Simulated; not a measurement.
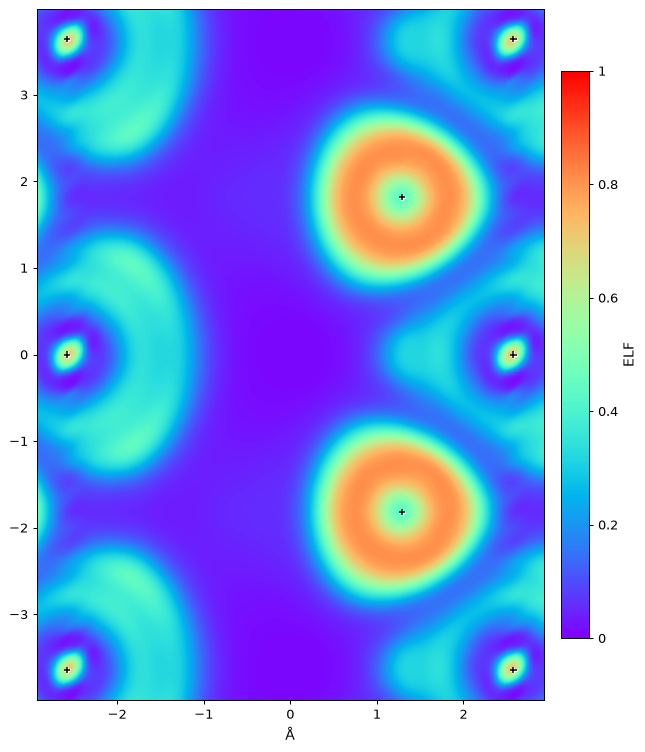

The electron localisation function on a plane through atoms (crosses mark nuclei in the plane).

Method: Kohn-Sham DFT of a periodic cell, RPBE, built-in PAW.

Candidates:
A. GaF, a = 5.15 Å, b = 5.15 Å, c = 5.15 Å, α = 90.00°, β = 90.00°, γ = 90.00°. Space group F-43m; a generated structure, not necessarily the stable one; computed pressure about 17 GPa in this cell.
B. CoO, a = 2.87 Å, b = 2.87 Å, c = 2.74 Å, α = 90.00°, β = 90.00°, γ = 120.00°. Space group P-6m2; a generated structure, not necessarily the stable one; spin-polarised.

**Which system is this?**

Candidate A: GaF on the (110) plane of the conventional cell, which holds Ga and F. Ga–F (2.23 Å): the ELF peaks at about 0.80 in the valence shell of F, 0.6 Å from its nucleus, and drops to about 0.15 between the two atoms (no shared electron pair shows on this line).

Wall-clock times with 2 atoms in the input: RPBE band structure, 2.1 s; RPBE cell relaxation, 13 s. They ran on 2 threads of Arm Neoverse V2. This isn't a like-for-like benchmark. The hosts were shared, so the times are rough. The program was a development build.
